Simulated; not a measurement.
Consider In₄Sb₃As.

```xyz
8
Lattice="4.6167 0.0000 0.0000 0.0000 4.6167 0.0000 0.0000 0.0000 13.0296" Properties=species:S:1:pos:R:3 pbc="T T T"
In    2.3083    0.0000   11.3446
In    0.0000    2.3083    1.6850
In    2.3083    0.0000    5.0465
In    0.0000    2.3083    7.9831
Sb    0.0000    0.0000    0.0000
Sb    2.3083    2.3083    3.3646
Sb    2.3083    2.3083    9.6650
As    0.0000    0.0000    6.5148
```

Space group P-4m2; a structure generated by program, which may or may not match a known phase; computed pressure about −3 GPa in this cell.

Computed with an electronic-structure code, DFT LDA, scalar-relativistic, plane waves, PAW.

What will maps of the valence pseudo-density and electron localisation function show?

Answer. In–As (2.74 Å): the density is about 0.35 e/Å³ at the midpoint; the ELF peaks at about 0.75 between the atoms.
In–Sb (2.86 Å): ρ at the midpoint is about 0.33 e/Å³; the ELF peaks at about 0.65 between the atoms.
Bader's partition of the density gives In +0.39 to +0.51, Sb −0.39 and As −0.63 e.

Does the calculation give a band gap?

Answer. It has no gap at the Fermi level at this level of theory.

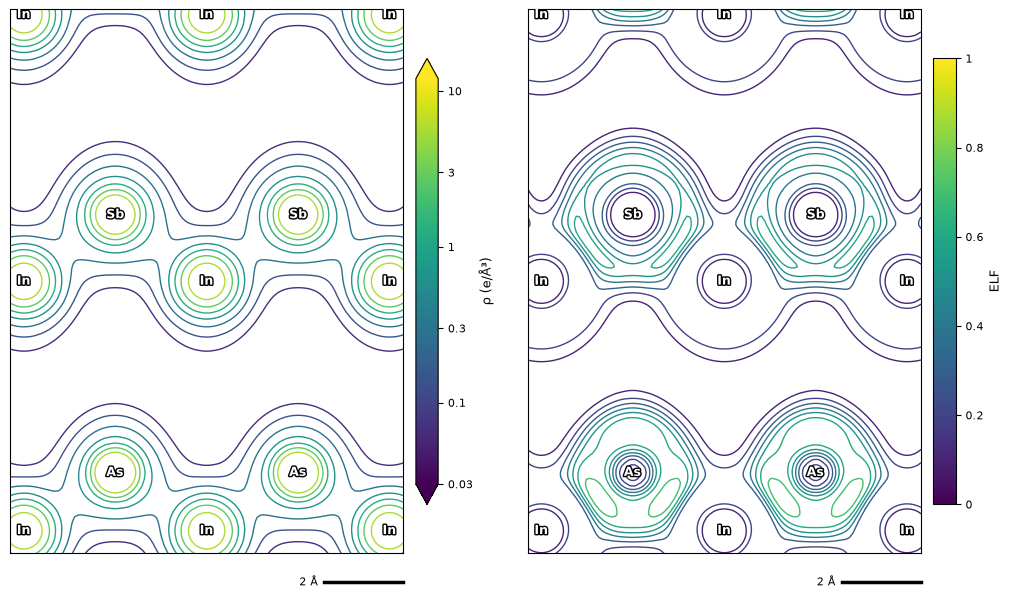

Computed valence pseudo-density and electron localisation function on the (010) plane of the conventional cell, in this order. 

Core electrons are frozen (PAW), and the valence fields are smoothed inside the atomic spheres.

The LDA single point behind this (8 atoms in its input) needed 12 min on one thread of Intel Xeon at 2.5 GHz (Skylake/Cascade Lake), with a peak memory of 1.7 GiB. The command was `dft run input.yaml --threads 1 --pin off --max-ram 2560MiB --backend cpu --events-out ev --progress --plain --runs-dir out`. The host was shared with other jobs. The program was a development build.
